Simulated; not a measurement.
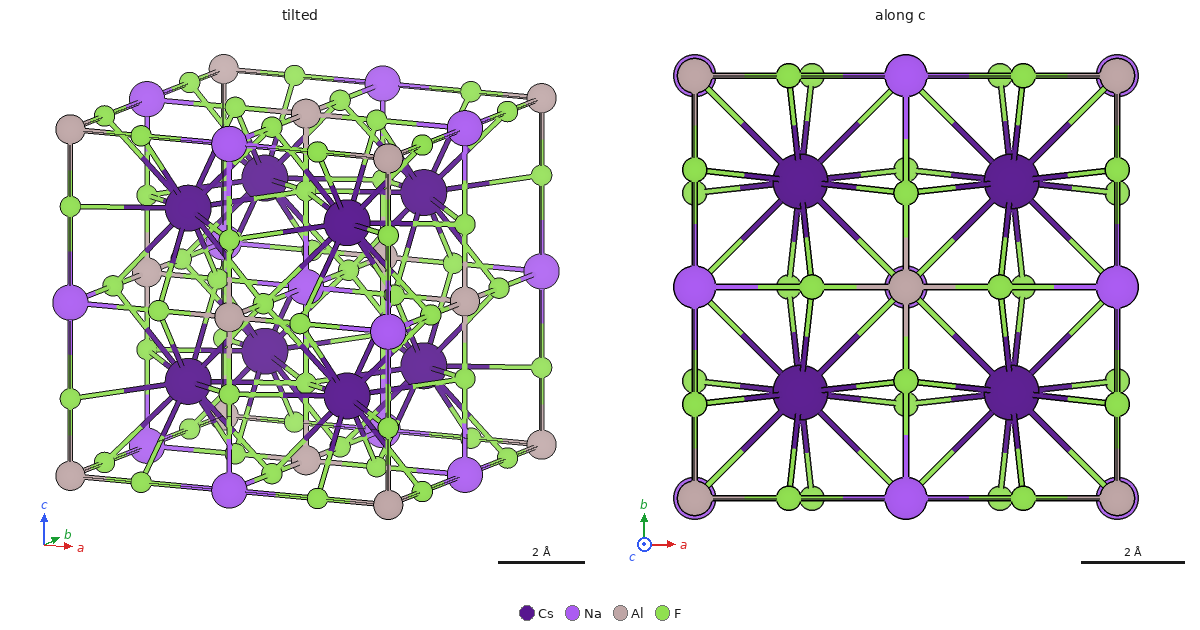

Structure drawing (ball-and-stick), viewed slightly off an axis and along the c axis. The lines enclose the conventional unit cell; boundary atoms appear with their images. Cell: a = 8.28 Å, b = 8.28 Å, c = 8.28 Å, α = 90.00°, β = 90.00°, γ = 90.00°.

Where the cell comes from: a generated cell, made by putting these elements into a known structure type (the compound may or may not exist in this form). No relaxation was applied. A calculation with the program used it as input.

Summary of the structure:

Its composition is Cs2NaAlF6. The lattice is face-centred cubic and the space group Fm-3m (No. 225). The structure is of the kind named double perovskite (elpasolite, K₂NaAlF₆ type). Atoms per cell: 40 (8 Cs, 4 Na, 4 Al, 24 F). Every Cs atom has twelve F at about 2.9 Å as neighbours. Each Na has six F in an octahedral arrangement at about 2.3 Å. Around each Al lie six F in an octahedral arrangement at about 1.8 Å. The neighbours of F are four Cs, one Na and one Al in a distorted octahedral arrangement (about 2.9 Å to Cs, 2.3 Å to Na, 1.8 Å to Al). With all bonds counted the structure is a three-dimensional framework. Leaving out the bonds to Cs and Na, what remains is separate AlF6 groups.

Electronic-structure method: DFT, PAW plane waves, r2SCAN. Parameters: wavefunction cutoff 500 eV, k-points about 0.22 Å⁻¹ apart, Fermi-Dirac smearing of 0.1 eV, no spin polarisation.

What is the band gap, if any?

An insulator at this level, with a gap of 8.83 eV on the k-mesh.

Predict the Bader charges.

Cs +0.91 e; Na +0.91 e; Al +2.63 e; F -0.89 e.

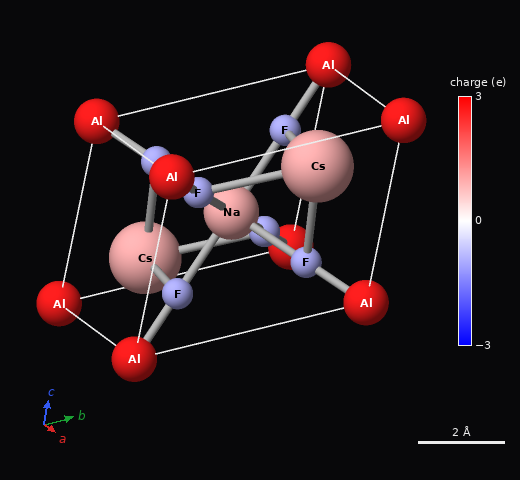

The atoms coloured by those charges. The run's cell of 10 atoms is drawn, so axes and origin can differ from the first picture.

Is this an equilibrium geometry for the method given?

No. The largest force is 0.47 eV/Å, on F. The pressure is 5.5 GPa, so the cell would expand.

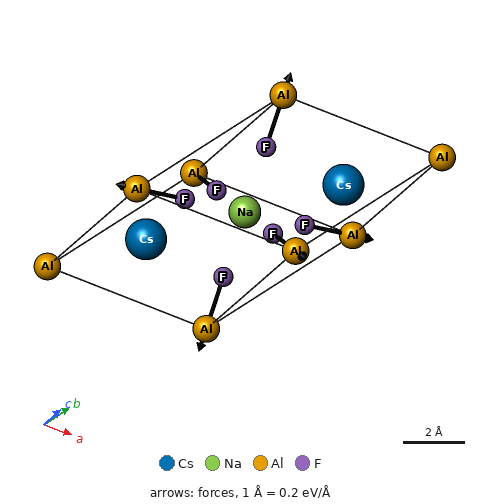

The forces as arrows. The run's cell of 10 atoms is drawn, so axes and origin can differ from the first picture.

The run behind this (10 atoms in its input) took 83 s (wall time) on one thread (processor not recorded). The program was a development build.
